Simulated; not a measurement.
# Geometry relaxation of Si

The run: geometry relaxation of Si (defect cell, 17 atoms in the cell). Method and program: DFT PBE, scalar-relativistic, plane waves, PAW, PAW set soft_1, no spin polarisation.

It belongs to a series of runs on one base structure; here: start relaxed. Figures and captions count atoms from 1; the log counts them from 0 in places.

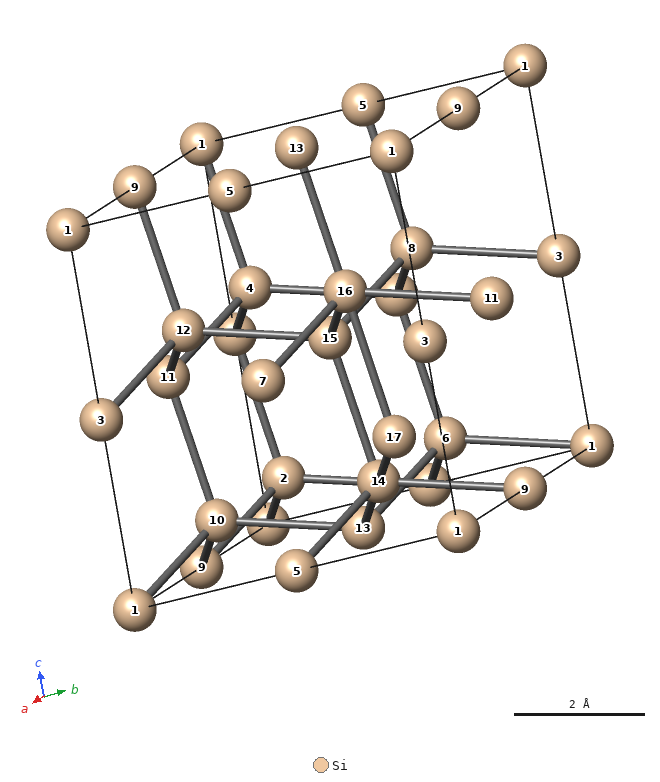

**Figure 1.** The structure as given in the input (ball-and-stick view of the cell of the calculation, seen slightly off an axis; atoms are numbered from 1 in the order of the input). An atom can appear more than once, as a periodic image. Near neighbours in the periodic cell (some may lie outside the picture): Si has 4 Si at 2.33 to 2.38 Å; Si has 5 Si at 2.33 to 2.38 Å.

**Input file**
```yaml
crystal:
  lattice:
    - [0.0, 5.43, 5.43]
    - [5.43, 0.0, 5.43]
    - [5.43, 5.43, 0.0]
  atoms:
    - { symbol: Si, position: [0.0, 0.0, 0.0] }
    - { symbol: Si, position: [0.125, 0.125, 0.125] }
    - { symbol: Si, position: [0.0, 0.0, 0.5] }
    - { symbol: Si, position: [0.125, 0.125, 0.625] }
    - { symbol: Si, position: [0.0, 0.5, 0.0] }
    - { symbol: Si, position: [0.125, 0.625, 0.125] }
    - { symbol: Si, position: [0.0, 0.5, 0.5] }
    - { symbol: Si, position: [0.125, 0.625, 0.625] }
    - { symbol: Si, position: [0.5, 0.0, 0.0] }
    - { symbol: Si, position: [0.625, 0.125, 0.125] }
    - { symbol: Si, position: [0.5, 0.0, 0.5] }
    - { symbol: Si, position: [0.625, 0.125, 0.625] }
    - { symbol: Si, position: [0.5, 0.5, 0.0] }
    - { symbol: Si, position: [0.625, 0.625, 0.125] }
    - { symbol: Si, position: [0.5, 0.5, 0.5] }
    - { symbol: Si, position: [0.625, 0.625, 0.625] }
    - { symbol: Si, position: [0.752639, 0.7500806, 0.2453806] }
basis:
  ecutwfc: 420.0
kpoints:
  mp_grid: { grid: [2, 2, 2] }
hamiltonian:
  xc: pbe
  pseudopotentials: { kind: paw, paw: { folder: soft_1 } }
scf:
  occupations: { method: fermi_dirac, width: 0.02 }
  lower_state_search: "off"
relax:
  f_tol: 0.08
  max_steps: 25
  adjacent_minimum: "off"
```

Command:
```bash
dft run input.yaml --threads 1 --pin off --max-ram 3072MiB --backend cpu --events-out ev --progress --plain --runs-dir out
```

**Output**
```
Engine: dft, aarch64-unknown-linux-gnu
Pseudopotentials: kind: paw
Pseudopotential: Si, paw, valence charge 4, recommended cutoff 420 eV (normal), [file]
Functional definition: PBE
  parameter kappa = 0.804
  parameter beta = 0.06672455060314922
  exchange = pbe_x(kappa = kappa, mu = beta*pi^2/3)
  correlation = pbe_c(beta = beta)
Crystal: 17 atoms, lattice volume = 320.206 Å³
Basis set: ecut = 420 eV, 6231 PW (Γ), exchange–correlation on 108×108×108 points (8 copies of the dense FFT grid, shifted against one another)
Bands: 51, of which v1, the nominal top of the filled ones, is band 34 counted from 1 (33 counted from 0)
Symmetry: 1 space group operations
Space group: P1 (ITA 1), of the structure as read, at distance tolerance 6.8e-5 Å
k-points: 8
Non-local potential: Si, projectors of the file, l = 0: 2, l = 1: 2, l = 2: 1
PAW form: soft (Blöchl's): semilocal exchange-correlation on the pseudo side does not see the compensation charge
PAW one-centre angular grid: Si, 110 points (default); XC on 64 Gauss nodes
Initial density: superposition of atomic densities (chi_scale 0.1, normalization cell)
Initial wavefunctions: pseudopotential atomic-orbital guess
Functional: x = pbe(κ = 0.804, μ = 0.2195149727645171), c = pbe(β = 0.06672455060314922)
SCF iter   1: F=—  HF=-10806.138681 eV  |F-HF|=—  |Δ(HF+E_count)|=         —  Δρ=4.53e-2  dr2=6.78e0  ethr=3.10e-3  ⟨swp⟩=9.1  Hψ=2353  notcnv=0  defer=24
preconditioner: auto → Resta (q_TF=auto, 2.107 Å⁻¹)  ε∞=5.4  [insulator: Δε(μ)=0.105 eV  Ē_g=8.136 eV  σ=0.020 eV  W_gap=0.65  n_scr=58 (ndim 8)  ℏωp=17.1 eV  f_vac=0.000  D(μ)=8.60/eV (n_scr^D=58)  ε∞_Penn≈5.4]
SCF iter   2: F=—  HF=-10804.939641 eV  |F-HF|=—  |Δ(HF+E_count)|=    1.20e0  Δρ=2.61e-2  dr2=2.20e0  ethr=3.10e-3  ⟨swp⟩=2.6  Hψ=543  notcnv=0  defer=63
SCF iter   3: F=—  HF=-10804.420402 eV  |F-HF|=—  |Δ(HF+E_count)|=   5.19e-1  Δρ=2.48e-3  dr2=2.94e-2  ethr=3.10e-3  ⟨swp⟩=3.0  Hψ=662  notcnv=0  defer=63
SCF iter   4: F=—  HF=-10804.432880 eV  |F-HF|=—  |Δ(HF+E_count)|=   1.25e-2  Δρ=1.06e-3  dr2=4.42e-3  ethr=4.32e-5  ⟨swp⟩=3.6  Hψ=698  notcnv=0  defer=77
SCF iter   5: F=—  HF=-10804.437704 eV  |F-HF|=—  |Δ(HF+E_count)|=   4.82e-3  Δρ=1.60e-4  dr2=2.56e-4  ethr=6.50e-6  ⟨swp⟩=2.0  Hψ=650  notcnv=0  defer=77
SCF iter   6: F=-10804.437785 eV  HF=-10804.437787 eV  |F-HF|=1.96e-6  |Δ(HF+E_count)|=   8.29e-5  Δρ=4.51e-5  dr2=1.30e-5  ethr=1.47e-7  ⟨swp⟩=3.0  Hψ=1508  notcnv=0
SCF 1 converged in 6 iterations: F = -10804.437785 eV  dr2 = 1.30e-5
  greatest PAW one-centre occupation: 0.711 electrons in one spin orbital (limit 2), on the Si atom at site 16 (counted from 0), in its partial waves of l = 0
relax step   1: F+E_penalty+E_count = -10804.43778489 eV  Δ(F+E_penalty+E_count) = +0.000e0 eV  max|allowed force component| = 5.866e-1 eV/Å  Δτ_max = 0.0000 Å  (6 SCF iters, dr2 threshold 1.00e-4 eV, accepted)
Initial density: handed on by an earlier stage of this run
Initial wavefunctions: those handed on with the density
iter 1 solved again at ethr=6.51e-5 eV; its pass at ethr=3.10e-3 eV (dr2=4.43e-2 eV) is discarded
SCF iter   1: F=—  HF=-10804.559956 eV  |F-HF|=—  |Δ(HF+E_count)|=         —  Δρ=2.11e-3  dr2=5.06e-2  ethr=6.51e-5  ⟨swp⟩=2.0  Hψ=1225  notcnv=0  defer=81
preconditioner: auto → Resta (q_TF=auto, 2.107 Å⁻¹)  ε∞=5.6  [insulator: Δε(μ)=0.236 eV  Ē_g=7.999 eV  σ=0.020 eV  W_gap=0.67  n_scr=58 (ndim 8)  ℏωp=17.1 eV  f_vac=0.000  D(μ)=8.44/eV (n_scr^D=58)  ε∞_Penn≈5.6]
SCF iter   2: F=—  HF=-10804.550445 eV  |F-HF|=—  |Δ(HF+E_count)|=   9.51e-3  Δρ=8.24e-4  dr2=2.77e-3  ethr=6.51e-5  ⟨swp⟩=3.0  Hψ=577  notcnv=0  defer=81
SCF iter   3: F=—  HF=-10804.550000 eV  |F-HF|=—  |Δ(HF+E_count)|=   4.44e-4  Δρ=3.07e-4  dr2=2.55e-4  ethr=4.07e-6  ⟨swp⟩=2.4  Hψ=500  notcnv=0  defer=81
SCF iter   4: F=-10804.550001 eV  HF=-10804.550003 eV  |F-HF|=2.04e-6  |Δ(HF+E_count)|=   2.44e-6  Δρ=4.10e-5  dr2=9.56e-6  ethr=3.16e-8  ⟨swp⟩=3.4  Hψ=1476  notcnv=0
SCF 2 converged in 4 iterations: F = -10804.550001 eV  dr2 = 9.56e-6
  greatest PAW one-centre occupation: 0.712 electrons in one spin orbital (limit 2), on the Si atom at site 16 (counted from 0), in its partial waves of l = 0
relax step   2: F+E_penalty+E_count = -10804.55000088 eV  Δ(F+E_penalty+E_count) = -1.122e-1 eV  max|allowed force component| = 1.896e-1 eV/Å  Δτ_max = 0.0296 Å  (4 SCF iters, dr2 threshold 2.15e-5 eV, accepted)
SCF iter   1: F=—  HF=-10804.565938 eV  |F-HF|=—  |Δ(HF+E_count)|=         —  Δρ=1.16e-3  dr2=1.57e-2  ethr=1.77e-4  ⟨swp⟩=4.1  Hψ=916  notcnv=0  defer=81
preconditioner: auto → Resta (q_TF=auto, 2.107 Å⁻¹)  ε∞=5.6  [insulator: Δε(μ)=0.249 eV  Ē_g=7.997 eV  σ=0.020 eV  W_gap=0.68  n_scr=58 (ndim 8)  ℏωp=17.1 eV  f_vac=0.000  D(μ)=8.60/eV (n_scr^D=58)  ε∞_Penn≈5.6]
SCF iter   2: F=—  HF=-10804.562968 eV  |F-HF|=—  |Δ(HF+E_count)|=   2.97e-3  Δρ=4.26e-4  dr2=7.61e-4  ethr=2.31e-5  ⟨swp⟩=2.8  Hψ=559  notcnv=0  defer=81
SCF iter   3: F=—  HF=-10804.562886 eV  |F-HF|=—  |Δ(HF+E_count)|=   8.17e-5  Δρ=1.49e-4  dr2=5.55e-5  ethr=1.12e-6  ⟨swp⟩=2.4  Hψ=490  notcnv=0  defer=81
SCF iter   4: F=—  HF=-10804.562784 eV  |F-HF|=—  |Δ(HF+E_count)|=   1.02e-4  Δρ=2.99e-5  dr2=4.17e-6  ethr=8.17e-8  ⟨swp⟩=2.0  Hψ=527  notcnv=0  defer=81
SCF iter   5: F=—  HF=-10804.562784 eV  |F-HF|=—  |Δ(HF+E_count)|=   3.07e-8  Δρ=5.84e-6  dr2=1.56e-7  ethr=6.13e-9  ⟨swp⟩=2.1  Hψ=505  notcnv=0  defer=81
SCF iter   6: F=-10804.562784 eV  HF=-10804.562784 eV  |F-HF|=4.97e-9  |Δ(HF+E_count)|=   8.76e-8  Δρ=1.66e-6  dr2=2.17e-8  ethr=1.47e-10  ⟨swp⟩=4.5  Hψ=1266  notcnv=0
SCF 3 converged in 6 iterations: F = -10804.562784 eV  dr2 = 2.17e-8
  greatest PAW one-centre occupation: 0.713 electrons in one spin orbital (limit 2), on the Si atom at site 16 (counted from 0), in its partial waves of l = 0
relax step   3: F+E_penalty+E_count = -10804.56278399 eV  Δ(F+E_penalty+E_count) = -1.278e-2 eV  max|allowed force component| = 1.637e-2 eV/Å  Δτ_max = 0.0176 Å  (6 SCF iters, accepted)
```

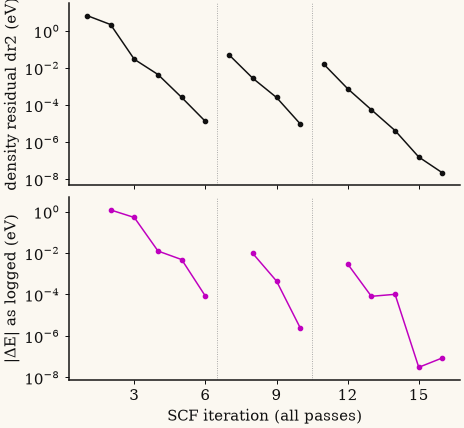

**Figure 2.** Convergence of the self-consistent field: density residual dr2 and size of the energy change against the SCF iteration. The dotted lines part the SCF passes of the relaxation: geometry steps, rejected trials and re-solves on a re-selected basis. The passes take 6, 4 and 6 iterations.

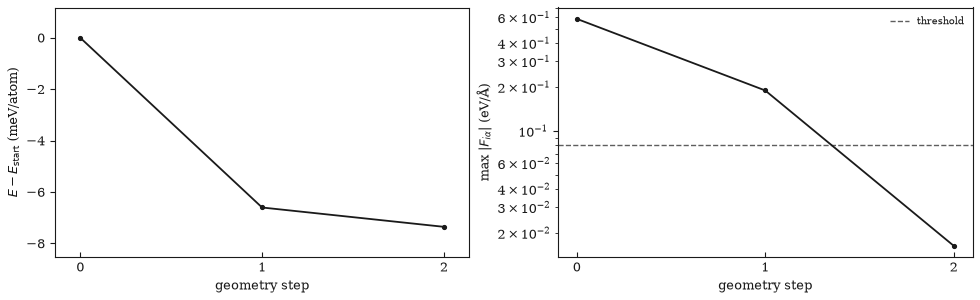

**Figure 3.** Progress of the relaxation, step by step (the first geometry is step 0 here and step 1 in the log).

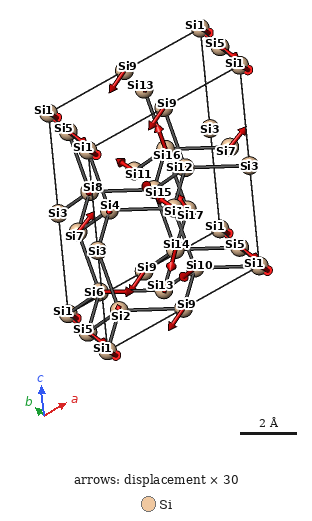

**Figure 4.** The starting structure with the displacements as red arrows, magnified 30 times (ball-and-stick view of the cell of the calculation, seen slightly off an axis). Over 2 geometry steps the energy falls by 7.4 meV per atom. The largest force component goes from 0.59 to 0.016 eV/Å. The atom that moves furthest is Si6 (0.043 Å). The cell doesn't change. Among the contacts that change: Si6–Si17 2.335 → 2.392 Å, Si14–Si17 2.340 → 2.392 Å, Si10–Si17 2.351 → 2.392 Å, Si10–Si13 2.351 → 2.311 Å. (Atoms are counted from 1 in the order of the input.)

```
SCF converged after 6 iterations
Free energy (F): -10804.562784 eV
Harris-Foulkes:  -10804.562784 eV  (|F-HF|=4.97e-9)
Internal energy: -10804.552658 eV  (E = F + TS)
E sigma→0 (E₀):  -10804.557721 eV
Entropy (-TS):   -0.010126 eV (-0.596 meV/atom)
Fermi energy:    7.328153 eV
--- Per-component energies (eV) ---
  E_band       = 113.577719
  E_kinetic    = 705.285003
  E_local      = -405.427413  (includes V_loc(G=0)·N_el)
  E_nonlocal   = 388.232587
  E_hartree    = 135.491233
  E_xc         = -965.253540
  E_vxc        = -818.937034  (∫ρ·V_xc dr)
  E_paw        = -8696.240532  (= ΣΔE_a)
  E_vpaw       = -26.558013  (= ΣTr[D̂ρ^β])
  E_aug_tail   = 0.000650  (compensation charges beyond the density's cutoff)
  E_ewald      = -1966.640646
  E_smearing   = -0.010126  (= −TS)
  E_closure    = 0.000000  (closes the sum)
  Σ components = -10804.562784   (vs F -10804.562784, Δ=0.00e0)
--- Forces (eV/Å), atoms counted from 1 ---
  atom   1  Si    -0.00324016    -0.00437967    -0.00746613
  atom   2  Si     0.01058832     0.00782821    -0.00865613
  atom   3  Si     0.00120614     0.00057610    -0.00076824
  atom   4  Si    -0.00755062    -0.01087470    -0.01630588
  atom   5  Si     0.00763513    -0.00296429     0.00261875
  atom   6  Si    -0.00053827    -0.00333826    -0.00080841
  atom   7  Si     0.00030701    -0.01009179    -0.00235177
  atom   8  Si     0.01609771    -0.00874040     0.00779128
  atom   9  Si    -0.00381922     0.00752439     0.00461077
  atom  10  Si    -0.00143479    -0.00238196     0.00295704
  atom  11  Si    -0.01246336     0.00118438    -0.00036930
  atom  12  Si    -0.00843972     0.01637075     0.01081321
  atom  13  Si    -0.00074461    -0.00017826     0.00036210
  atom  14  Si    -0.00160645     0.00031328     0.00284390
  atom  15  Si    -0.00027212     0.00258461     0.01066324
  atom  16  Si     0.00589559     0.00770556    -0.00713676
  atom  17  Si    -0.00161175    -0.00113326     0.00119670
  max |Σ_I F_I| component: 8.85e-6 eV/Å
--- Relaxed structure (3 steps of the walk, 3 accepted, 0 SCFs on fresh bases) ---
  F+E_penalty+E_count = -10804.56278399 eV   max|allowed force component| = 1.637e-2 eV/Å
  atoms:
    - { symbol: Si, position: [0.003218055242698387, 0.0029985567061429686, -0.003106846700069061] }
    - { symbol: Si, position: [0.12460110435826532, 0.12445969976875126, 0.12637701649600352] }
    - { symbol: Si, position: [-4.757877892946374e-5, -5.6114850717161834e-6, 0.5000891254897338] }
    - { symbol: Si, position: [0.12472083370637617, 0.12464511266433694, 0.6244601732749929] }
    - { symbol: Si, position: [0.003213432017958845, 0.49681404574738386, -0.00317794881567654] }
    - { symbol: Si, position: [0.13190641111453932, 0.6227314626352862, 0.1225240199677719] }
    - { symbol: Si, position: [0.0033221558658508288, 0.49699304823495016, 0.5026871166951217] }
    - { symbol: Si, position: [0.12470376737776695, 0.6262255161703654, 0.6243918938041122] }
    - { symbol: Si, position: [0.4969174264416204, 0.0030042798172285334, -0.0030824893077429916] }
    - { symbol: Si, position: [0.6229450036476429, 0.1314699042242921, 0.12267816948416516] }
    - { symbol: Si, position: [0.4970136142598665, 0.0031948605067592672, 0.5027803758715386] }
    - { symbol: Si, position: [0.6261532735284798, 0.12465571550246962, 0.6244844500030273] }
    - { symbol: Si, position: [0.5004494253162496, 0.5000275505139339, -0.0008056753348917312] }
    - { symbol: Si, position: [0.622899055690598, 0.6227543187942408, 0.12256528444328152] }
    - { symbol: Si, position: [0.49700725915195215, 0.4970000615536952, 0.5027105071681388] }
    - { symbol: Si, position: [0.6231563084845875, 0.6230951154213313, 0.630612377185459] }
    - { symbol: Si, position: [0.7504594525744772, 0.7500169632239051, 0.24919305027503436] }
```

**Trajectory as extended XYZ (Å, eV, eV/Å), 3 frames, from step=1 to step=3**
```
17
Lattice="0.0000 5.4300 5.4300 5.4300 0.0000 5.4300 5.4300 5.4300 0.0000" Properties=species:S:1:pos:R:3:forces:R:3 step=1 energy=-10804.43779
Si    0.0000    0.0000    0.0000    0.0064  -0.0101   0.5353
Si    1.3575    1.3575    1.3575    0.0729   0.0811  -0.0788
Si    2.7150    2.7150    0.0000    0.0013   0.0006  -0.0008
Si    4.0725    4.0725    1.3575   -0.0770  -0.0689  -0.0543
Si    2.7150    0.0000    2.7150   -0.5536  -0.0038  -0.0011
Si    4.0725    1.3575    4.0725   -0.5443   0.5866   0.5565
Si    5.4300    2.7150    2.7150    0.0221   0.4908  -0.0231
Si    6.7875    4.0725    4.0725    0.0553  -0.0758   0.0781
Si    0.0000    2.7150    2.7150    0.0037  -0.5280   0.0079
Si    1.3575    4.0725    4.0725    0.5270  -0.4877   0.4830
Si    2.7150    5.4300    2.7150    0.4683   0.0146  -0.0141
Si    4.0725    6.7875    4.0725   -0.0742   0.0538   0.0684
Si    2.7150    2.7150    5.4300   -0.0417  -0.0184   0.0251
Si    4.0725    4.0725    6.7875   -0.5226  -0.5395  -0.5690
Si    5.4300    5.4300    5.4300    0.0195   0.0209  -0.4842
Si    6.7875    6.7875    6.7875    0.4039   0.3899  -0.3940
Si    5.4054    5.4192    8.1598    0.2330   0.0938  -0.1351
17
Lattice="0.0000 5.4300 5.4300 5.4300 0.0000 5.4300 5.4300 5.4300 0.0000" Properties=species:S:1:pos:R:3:forces:R:3 step=2 energy=-10804.55000
Si    0.0003   -0.0003    0.0246    0.0007   0.0017   0.1485
Si    1.3654    1.3659    1.3492   -0.0371  -0.0406   0.0396
Si    2.7162    2.7155   -0.0007   -0.0012  -0.0006   0.0008
Si    4.0650    4.0657    1.3516    0.0416   0.0381   0.0316
Si    2.6902   -0.0001    2.7149   -0.1543   0.0010  -0.0007
Si    4.0564    1.3758    4.0893   -0.1888   0.1896   0.1893
Si    5.4308    2.7389    2.7143   -0.0014   0.1355   0.0020
Si    6.7937    4.0650    4.0802   -0.0313   0.0403  -0.0413
Si    0.0002    2.6905    2.7152    0.0010  -0.1463  -0.0017
Si    1.3744    4.0575    4.0872    0.1607  -0.1611   0.1610
Si    2.7382    5.4305    2.7145    0.1294  -0.0013   0.0011
Si    4.0653    6.7933    4.0793    0.0407  -0.0318  -0.0382
Si    2.7094    2.7125    5.4334    0.0041   0.0021  -0.0026
Si    4.0570    4.0560    6.7696   -0.1805  -0.1810  -0.1811
Si    5.4307    5.4307    5.4063   -0.0011  -0.0020  -0.1337
Si    6.8005    6.7998    6.7750    0.1135   0.1139  -0.1138
Si    5.4115    5.4220    8.1560    0.1043   0.0425  -0.0607
17
Lattice="0.0000 5.4300 5.4300 5.4300 0.0000 5.4300 5.4300 5.4300 0.0000" Properties=species:S:1:pos:R:3:forces:R:3 step=3 energy=-10804.56278
Si   -0.0006    0.0006    0.0338   -0.0032  -0.0044  -0.0075
Si    1.3620    1.3628    1.3524    0.0106   0.0078  -0.0087
Si    2.7155    2.7152   -0.0003    0.0012   0.0006  -0.0008
Si    4.0676    4.0681    1.3541   -0.0076  -0.0109  -0.0163
Si    2.6804    0.0002    2.7151    0.0076  -0.0030   0.0026
Si    4.0467    1.3816    4.0977   -0.0005  -0.0033  -0.0008
Si    5.4283    2.7476    2.7167    0.0003  -0.0101  -0.0024
Si    6.7909    4.0676    4.0775    0.0161  -0.0087   0.0078
Si   -0.0004    2.6815    2.7146   -0.0038   0.0075   0.0046
Si    1.3800    4.0487    4.0965   -0.0014  -0.0024   0.0030
Si    2.7474    5.4289    2.7161   -0.0125   0.0012  -0.0004
Si    4.0678    6.7910    4.0769   -0.0084   0.0164   0.0108
Si    2.7108    2.7131    5.4326   -0.0007  -0.0002   0.0004
Si    4.0471    4.0479    6.7639   -0.0016   0.0003   0.0028
Si    5.4284    5.4285    5.3975   -0.0003   0.0026   0.0107
Si    6.8076    6.8080    6.7671    0.0059   0.0077  -0.0071
Si    5.4257    5.4281    8.1476   -0.0016  -0.0011   0.0012
```

**Summary**

- outcome: converged
- electrons treated: 68
- free energy: −10804.5628 eV
- Fermi energy: 7.328 eV
- final volume: 320.21 Å³
- largest force (length of the vector) at the end: 0.021 eV/Å
- hardware: 1 thread of Arm Neoverse V1, 24 GiB of memory available, shared host
- wall time: 16 s
- peak memory: 0.49 GiB

The k-point mesh may be coarse for a cell of this size, so the results may not be converged.
